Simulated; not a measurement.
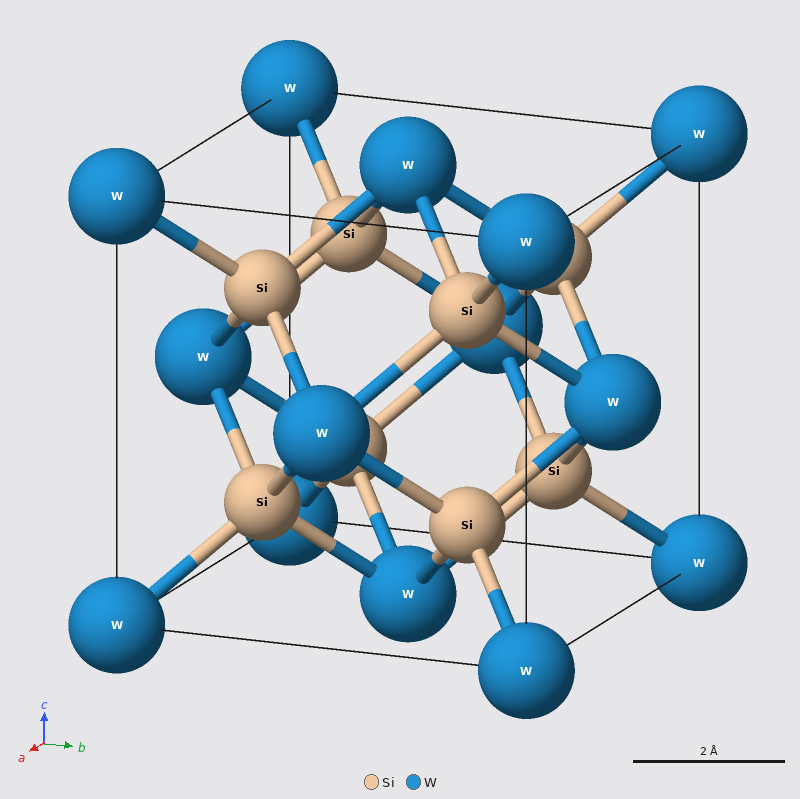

Shown here is a ball-and-stick view of the crystal, taken slightly off an axis. Lines trace the edges of the conventional unit cell. Cell: a = 5.89 Å, b = 5.89 Å, c = 5.89 Å, α = 90.00°, β = 90.00°, γ = 90.00°.

The initial geometry was a random cell made by a generator, so it need not be a real form of the compound. Earlier steps of the study may have refined or changed the cell and positions. The program was used for an electronic-structure calculation on it.

### Caption:

Its composition is Si2W. The atoms follow space group Fm-3m (No. 225); the Bravais lattice is face-centred cubic. Prototype: antifluorite. The cell has 12 atoms, namely 8 Si, 4 W. Si is linked to four W in a tetrahedral arrangement at about 2.6 Å. The W atoms are each bonded to eight Si in a cubic arrangement at about 2.6 Å. The bonds build a three-dimensional framework.

Run with DFT PBE, scalar-relativistic, plane waves, PAW and these settings: 420 eV cutoff, k-points about 0.13 Å⁻¹ apart, Gaussian smearing of 0.1 eV, no spin polarisation.

### Classify it as metallic or gapped, with the value.

No gap: in this calculation bands cross the Fermi level.

### What does a Bader analysis give?

Si +0.12 e; W -0.23 e.

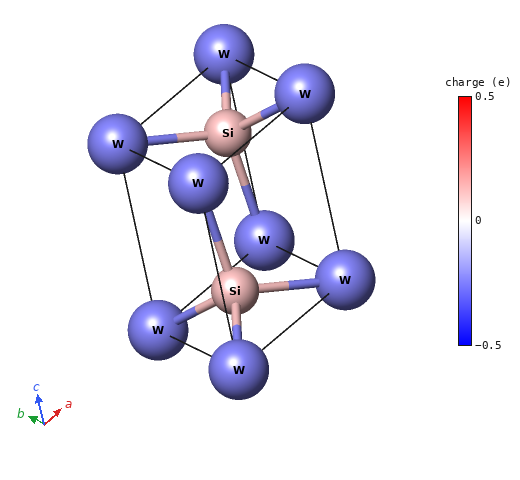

The atoms coloured by those charges. The run's cell of 3 atoms is drawn, so axes and origin can differ from the first picture.

### Does the calculation find this structure at rest?

Yes. All forces vanish to within 0.01 eV/Å. The pressure is 0.0 GPa, close to zero.

Timing: the PBE single point behind this (3 atoms in its input) needed 29 s on one thread of Intel Xeon 6975P-C (Granite Rapids), with a peak memory of 0.43 GiB. Launch command: `dft run input.yaml --threads 1 --pin off --max-ram 2048MiB --backend cpu --events-out ev --progress --plain --runs-dir out`. The host was shared with other jobs. The program was a development build.
